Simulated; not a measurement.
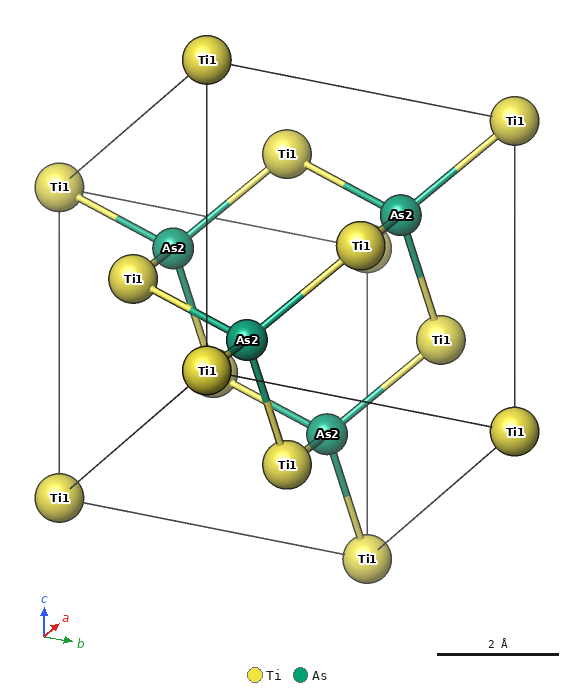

The starting point is crystalline TiAs (built on the zincblende type). Style: ball-and-stick. Shown: the conventional cell (4 times the calculation's cell), from a free direction. Lengths and directions refer to the drawn axes.

Computed with an electronic-structure code, DFT PBEsol, scalar-relativistic, plane waves, PAW. Settings: plane-wave cutoff 420 eV; k-point mesh 10 × 10 × 10; occupations gaussian; smearing width 0.05 eV; no spin polarisation.

The variant: The cell is strained by −1.0 % along c and none across it (volume −1.0 %), the atoms keeping their fractional coordinates. No relaxation follows.

> What is the effect?

Among the bonded contacts that change: As–Ti 2.463 → 2.454 Å. The space group (tolerance 0.01 Å) goes from F-43m (No. 216) to I-4m2 (No. 119). The energy changes by less than 1 meV per atom. The pressure goes from 0.0 to 0.8 GPa. The principal stresses (compression positive) are 0.9 GPa along c and 0.8 GPa across it. All forces vanish by symmetry.

Cost: of two timed runs behind this (PBEsol single point; inputs of 2 atoms), the shorter took 1.6 s of wall time and the longer 3.6 s, on 4 threads (processor not recorded). The program was a development build.
